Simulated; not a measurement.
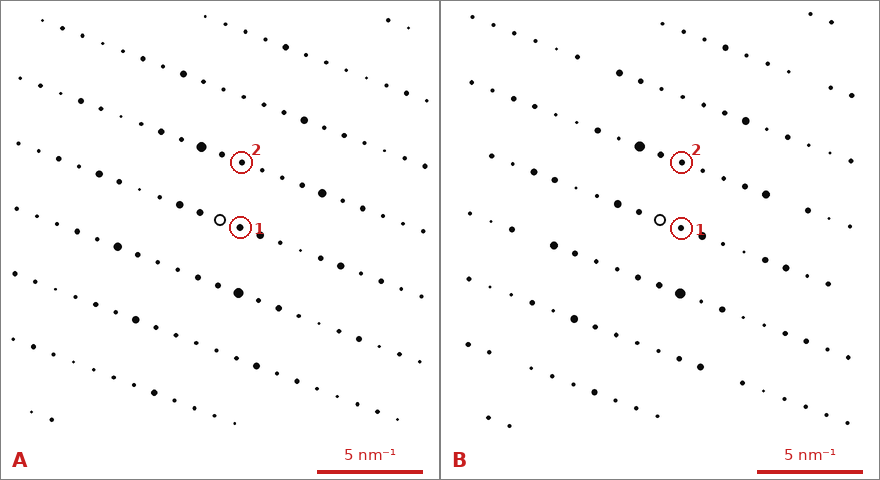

Kinematic electron diffraction patterns (300 kV, B = 0.5 Å², same scale) along [100] of the run's own cell, for the start and the end of one relaxation of Sn2S3 with DFT PBE, scalar-relativistic, plane waves, PAW. k mesh 12×12×4. The start is a generated model structure, and the relaxation ends in the nearest stationary point of its symmetry, not necessarily the ground state. Spot 1 is 0 0 -1 and spot 2 is 0 1 0 in both.

Start structure:

```
CELL_PARAMETERS angstrom
3.91950 0.00000 0.00000
-1.95975 3.39438 0.00000
0.00000 0.00000 9.27449
ATOMIC_POSITIONS crystal
Sn 0.33333 0.66667 0.18512
Sn 0.66667 0.33333 0.81488
S 0.00000 0.00000 0.00000
S 0.33333 0.66667 0.66833
S 0.66667 0.33333 0.33167
```

Q: Which pattern belongs to the start structure, and which to the relaxed one?

A: B is the start: its cell gives d(1) = 9.274 Å, d(2) = 3.394 Å and an angle of 90.0°. A is the relaxed structure, with d(1) = 9.685 Å (+4.4 %), d(2) = 3.385 Å (-0.3 %) and 90.0°.

Q: Name reflections whose intensity changes strongly on relaxation.

A: 0 1 -5 comes into sight; 0 0 5 goes from 13 to 6.1 % of the strongest spot; 0 1 -3 goes from 14 to 7.5 % of the strongest spot.

Q: Summarise the relaxation behind the change.

A: The volume changed by +3.9 % to 25.64 Å³ an atom; with the mean shift removed, the atoms moved by up to 0.13 Å relative to the cell (S most); the space group stayed P-3m1 (No. 164); the free energy fell by 1.4 meV an atom. Relaxed cell: a = 3.909 Å, b = 3.909 Å, c = 9.685 Å, α = 90.00°, β = 90.00°, γ = 120.00°.

The PBE cell relaxation behind this (5 atoms in its input) needed 97 s on one thread of Arm Neoverse V1, with a peak memory of 0.5 GiB. Launch command: `dft run input.yaml --threads 1 --pin off --max-ram 2560MiB --backend cpu --events-out ev --progress --plain --runs-dir out`. The host was shared with other jobs. The program was a development build.
